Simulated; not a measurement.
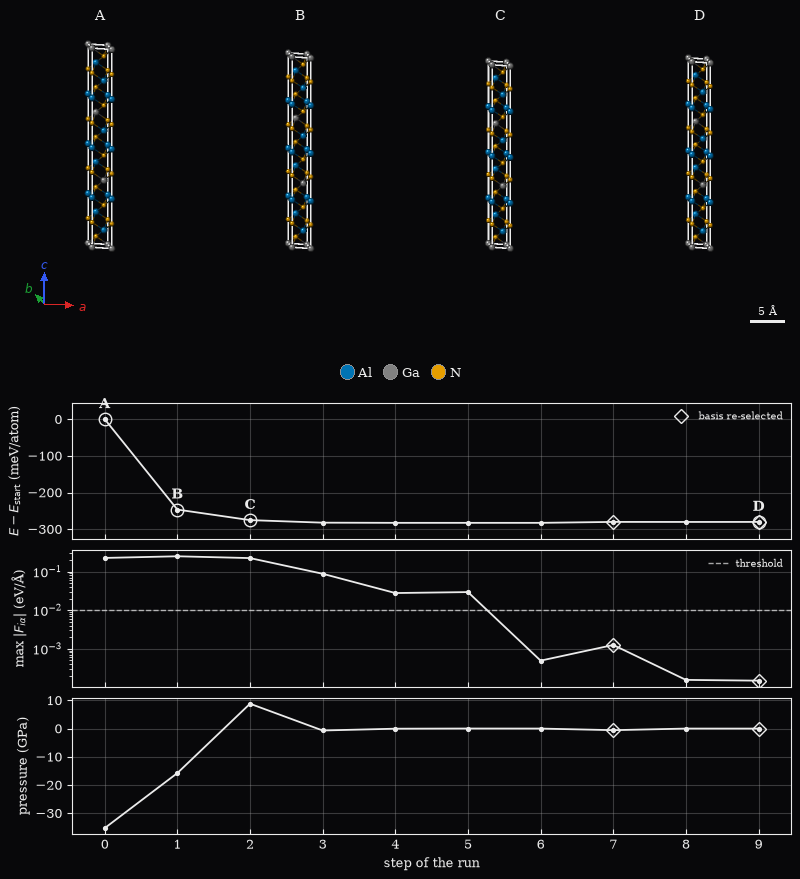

Frames of a relaxation of solid Al3GaN4 (built on the Mg3ZnO4-166 type type), marked on the history of the run. Style: ball-and-stick. Shown: the conventional cell (3 times the calculation's cell), slightly off an axis. Lengths and directions refer to the drawn axes.

The calculation used DFT, PBEsol, plane waves, PAW.

Input file:
```yaml
crystal:
  lattice:
    - [1.55706057, 0.89896934, 10.14453897]
    - [-1.55706057, 0.89896934, 10.14453897]
    - [0.0, -1.79793868, 10.14453897]
  atoms:
    - { symbol: Al, position: [0.750222, 0.750222, 0.750222] }
    - { symbol: Al, position: [0.5, 0.5, 0.5] }
    - { symbol: Al, position: [0.249778, 0.249778, 0.249778] }
    - { symbol: Ga, position: [0.0, 0.0, 0.0] }
    - { symbol: "N", position: [0.874929, 0.874929, 0.874929] }
    - { symbol: "N", position: [0.623483, 0.623483, 0.623483] }
    - { symbol: "N", position: [0.376517, 0.376517, 0.376517] }
    - { symbol: "N", position: [0.125071, 0.125071, 0.125071] }
kpoints:
  mp_grid: { grid: [8, 8, 8] }
hamiltonian:
  xc: pbesol
scf:
  occupations: { method: fermi_dirac, width: 0.03 }
relax:
  f_tol: 0.01
  cell: {}
  max_steps: 120
```

Run as
```bash
dft run input.yaml --threads 4 --pin off --max-ram 4608MiB --backend cpu --events-out ev --progress --plain --runs-dir out
```

> What happens along the run?

Over 7 accepted moves (9 points after the start) the energy falls by 280 meV per atom. The largest force component goes from 0.23 to 0.00015 eV/Å. Pressure: −35.28 GPa at the start and −0.01 GPa at the end. At 2 points the geometry stayed and the basis and grid were re-selected for the new cell (energy shift of 2.6 meV per atom at most each time). The largest moves relative to the cell, 0.025 Å, are those of Al1 and Al3. Al1 goes along +c. By element the largest moves are Al 0.025 Å, N 0.023 Å. Ga stays in place. Cell: a = b 3.114 → 2.892 Å (−7.1 %), c 30.434 → 28.357 Å (−6.8 %). Volume −19.6 %. Near-neighbour distances that change, for instance: Al1–N8 2.197 → 2.037 Å, Al1–N7 2.178 → 2.026 Å, Ga4–N6 2.227 → 2.084 Å. The space group stays R-3m (No. 166). Energy changes below include the shifts from bases selected anew. From step 0 to 1: Al atoms move most (0.02 Å), volume −13.5 %, energy −247 meV per atom. From step 1 to 2: volume −9.9 %, energy −28.8 meV per atom. From step 2 to 9: volume +3.0 %, energy −4.9 meV per atom.

```tsv
step	E − E(0), meV/atom	largest force component, eV/Å	pressure, GPa	volume, Å³/atom	note
0	0.00	0.2255	-35.28	10.650	
1	-246.53	0.2490	-15.77	9.217	
2	-275.30	0.2234	8.80	8.306	
3	-282.25	0.0877	-0.69	8.601	
4	-282.72	0.0278	-0.05	8.580	
5	-282.73	0.0294	0.01	8.578	
6	-282.73	0.0005	0.00	8.578	
7	-280.17	0.0013	-0.57	8.578	same geometry, new basis
8	-280.28	0.0002	0.00	8.559	
9	-280.21	0.0001	-0.01	8.559	same geometry, new basis
```

Run time: the PBEsol relaxation behind this (8 atoms in its input) took 18 s (wall time) on 4 threads of Arm Neoverse V2, with a peak memory of 0.49 GiB. The host was shared with other jobs. The program was a development build.
